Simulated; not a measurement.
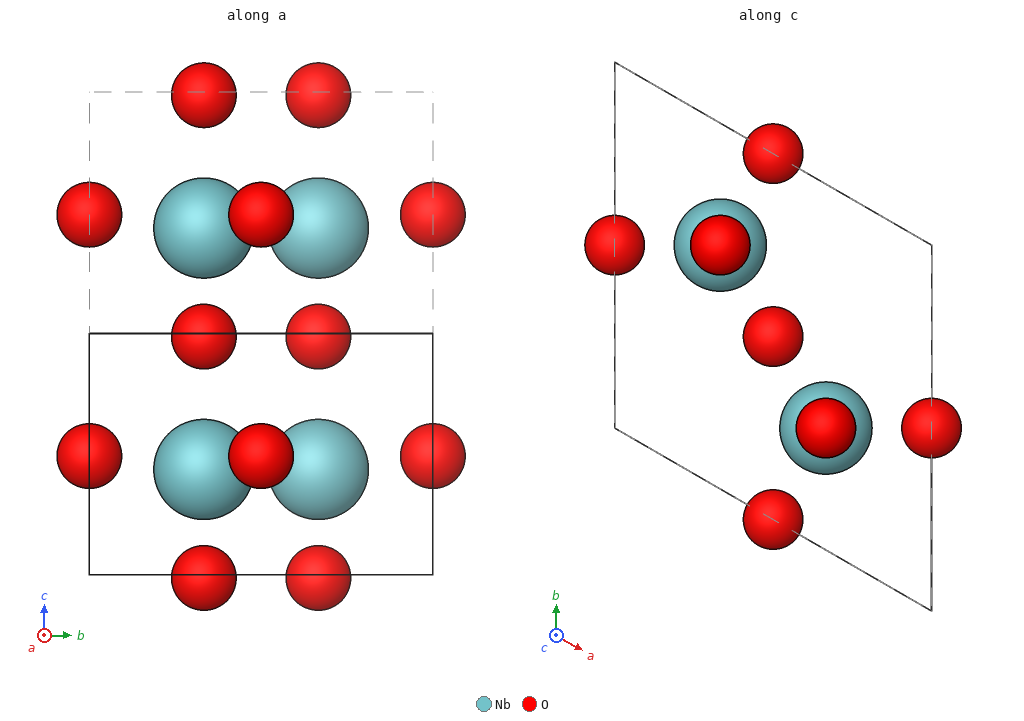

We look at a spheres-only model of the crystal along the a axis and along the c axis. A block of 1×1×2 cells is shown, with one conventional unit cell in solid outline.

Nb2O5, space group P6mm (No. 183), a = 6.58 Å, b = 6.58 Å, c = 4.00 Å, α = 90.00°, β = 90.00°, γ = 120.00°.

Results below were computed with DFT PBE, scalar-relativistic, plane waves, PAW; the settings were a cutoff energy of 420 eV, k-grid 6×6×8, Gaussian smearing of 0.02 eV, no spin polarisation.

What is the band gap, if any?

Answer. A semiconductor at this level, with a gap of 2.49 eV, indirect; the smallest direct gap is 3.21 eV.

Its origin is a structure type filled with these elements by a generator (whether the compound takes this form wasn't checked). Earlier steps of the study may have refined or changed the cell and positions. A calculation with the program used it as input.

Run time: the run behind this (7 atoms in its input, 2 SCF iterations) needed 28 s of wall time on one thread of Intel Xeon Platinum 8488C (Sapphire Rapids), with a peak memory of 0.45 GiB. The host was shared, and the program was a development build.
